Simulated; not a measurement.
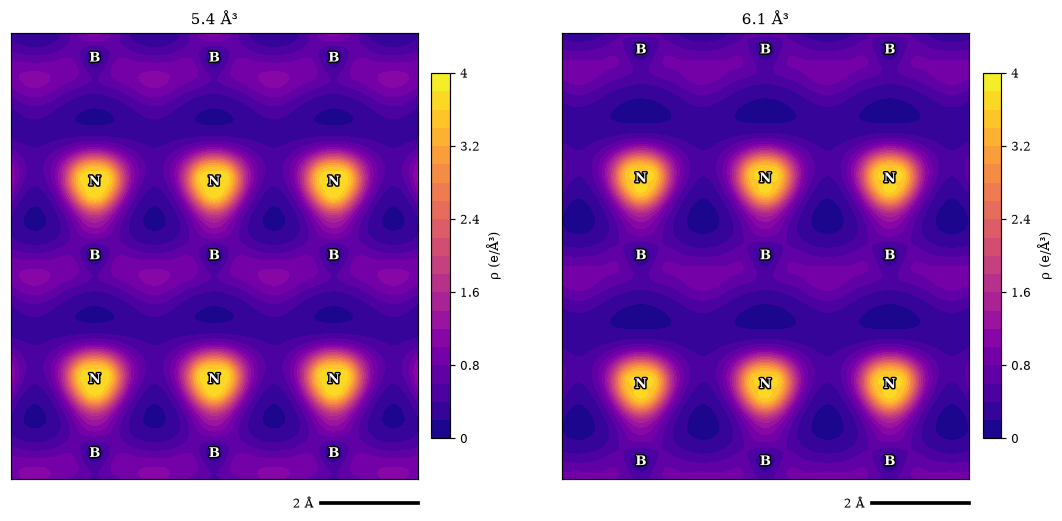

BN. The valence pseudo-density of cells scaled evenly to different volumes (given per atom above each panel), on the (010) plane of each (indices in the axes of the cell below), at one length scale and on one colour scale.

Started from the wurtzite prototype, which need not be the ambient phase.

Computed with an electronic-structure code, DFT, HSE06, plane waves, PAW.

The density is the valence pseudo-density of a PAW calculation; it isn't the true density close to the nuclei.

The largest cell:

```cif
data_structure
_symmetry_space_group_name_H-M 'P 1'
_symmetry_Int_Tables_number 1
_cell_length_a 2.5694
_cell_length_b 2.5694
_cell_length_c 4.2499
_cell_angle_alpha 90.000
_cell_angle_beta 90.000
_cell_angle_gamma 120.000
_cell_volume 24.30
loop_
_atom_site_label
_atom_site_type_symbol
_atom_site_fract_x
_atom_site_fract_y
_atom_site_fract_z
_atom_site_occupancy
B1 B 0.33333 0.66667 0.00008 1
B2 B 0.66667 0.33333 0.50008 1
N1 N 0.33333 0.66667 0.37492 1
N2 N 0.66667 0.33333 0.87492 1
```

| volume (Å³/atom) | B–N contact in the plane (Å) | ρ at its midpoint (e/Å³) | pressure (GPa) | gap on the mesh (eV) | 
| --- | --- | --- | --- | --- |
| 5.38 | 1.526 | 1.556 | 37.4 | 6.33 | 
| 5.90 | 1.576 | ? | ? | ? | 
| 6.07 | 1.593 | 1.364 | −15.4 | 6.58 | 

Question: Estimate the missing row, and compare with the calculation.

Answer: Over the known rows ln ρ falls by 1.97 per Å of B–N distance (the line through the two), which gives 1.410 e/Å³ at 1.576 Å; the calculation gives 1.411 e/Å³. For the pressure, a straight line in volume between the neighbouring rows gives −2.4 GPa; the calculation gives −4.5, lower because pressure rises ever faster on compression. For the gap on the mesh, a straight line in volume between the neighbouring rows gives 6.52 eV; the calculation gives 6.53.

Time and hardware: 3 timed runs behind this (HSE06 single point; inputs of 4 atoms) took 56 s to 1.9 min of wall time each, on one NVIDIA H100 GPU, with 2 threads of AMD EPYC 7R13 (Zen 3). The hosts were shared, and the program was a development build.
